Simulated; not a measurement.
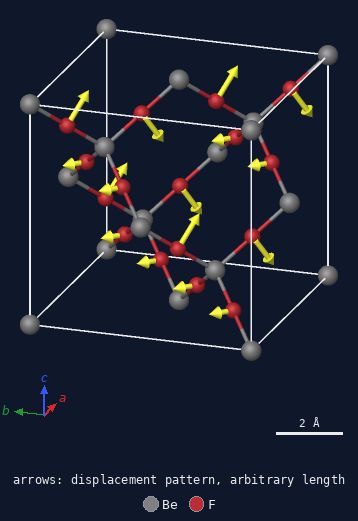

The lowest optical mode of solid BeF2 (a generated structure), space group Fd-3m (No. 227), at the zone centre. Displacements are drawn as yellow arrows; their common scale and sign are arbitrary. Style: ball-and-stick. Shown: the conventional cell (4 times the calculation's cell), from a free direction. Lengths and directions refer to the drawn axes.

Theory: DFT PBE, scalar-relativistic, plane waves, PAW. Settings: plane-wave cutoff 420 eV; k-point mesh 6 × 6 × 6; occupations fixed; no spin polarisation.

Frequencies are those without the non-analytic (LO–TO) term.

**Is the structure stable against all modes at this point?**

No. This is the T₂u mode (triply degenerate; one member of the set is drawn) at 59i cm⁻¹, the lowest optical level, silent by symmetry (neither infrared- nor Raman-active). The Be atoms stay at rest; atoms of one kind move against one another, with no net shift of their sublattice; the Be–F bond lengths don't change to first order, so for these it is a bending, tilting or sliding motion. The frequency is imaginary, so the structure is unstable against this distortion. Freezing in the drawn pattern lowers the space group from Fd-3m to Ima2 (No. 46).

Run time: the PBE phonon run behind this took 3.1 min of wall time on one thread of Arm Neoverse V1, with a peak memory of 0.83 GiB. The command was `dft run input.yaml --threads 1 --pin off --max-ram 2560MiB --backend cpu --events-out ev --progress --plain --runs-dir out`. The host was shared, and the program was a development build.
